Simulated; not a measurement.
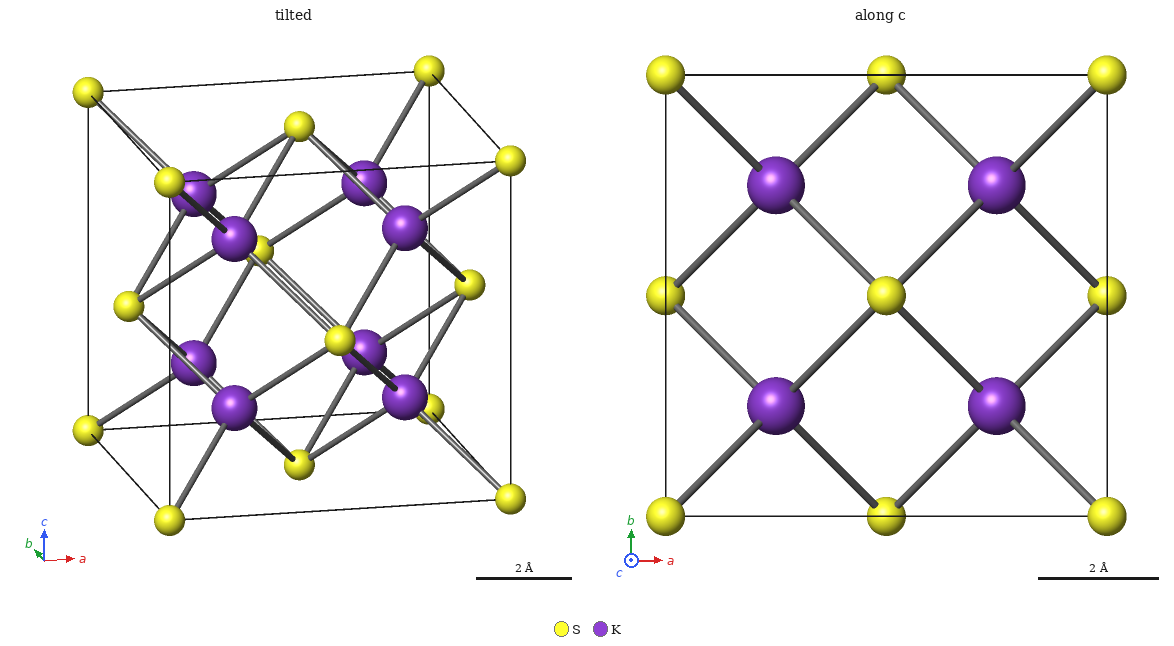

Ball-and-stick representation of a periodic structure, projected slightly off an axis and along the c axis. The parallelepiped is the conventional unit cell.

K₂S, antifluorite, space group Fm-3m (No. 225), a = 7.406 Å, b = 7.406 Å, c = 7.406 Å, α = 90.00°, β = 90.00°, γ = 90.00°. The initial geometry was a structure type filled with these elements by a generator (whether the compound takes this form wasn't checked). Earlier steps of the study, as a rule a relaxation of our own, may have changed the cell and positions, so they can lie some per cent off the listed ones. It was the input of a calculation with the program.

This one geometry was computed with an electronic-structure code (DFT, plane waves, PAW) at three levels of theory: HSE06, PBE and r2SCAN. It was relaxed beforehand with r2SCAN.

Q: How does the band gap change with the level of theory?

A: PBE: a gap of 2.38 eV, indirect; r2SCAN: a gap of 2.75 eV, indirect; HSE06: a gap of 3.31 eV, indirect.

Q: Collect the results in a table.

A:
| level | cutoff (eV) | k-mesh of the run's cell | gap (eV) | pressure (GPa) |
| --- | --- | --- | --- | --- |
| HSE06 | 420 | 4×4×4 | 3.31 | 0.1 |
| PBE | 420 | 6×6×6 | 2.38 | 0.4 |
| r2SCAN | 500 | 6×6×6 | 2.75 | 0.0 |

Gaps are taken on the k-mesh, the band path or extra points of each run.

Wall-clock times with 3 atoms in the input: PBE single point, 0.52 s; r2SCAN single point, 1.4 s; HSE06 single point, 20 s. They ran on 4 threads of Intel Xeon 6975P-C (Granite Rapids). The times give a sense of scale, and aren't a controlled comparison. The hosts were shared, so the times are rough. The program was a development build.
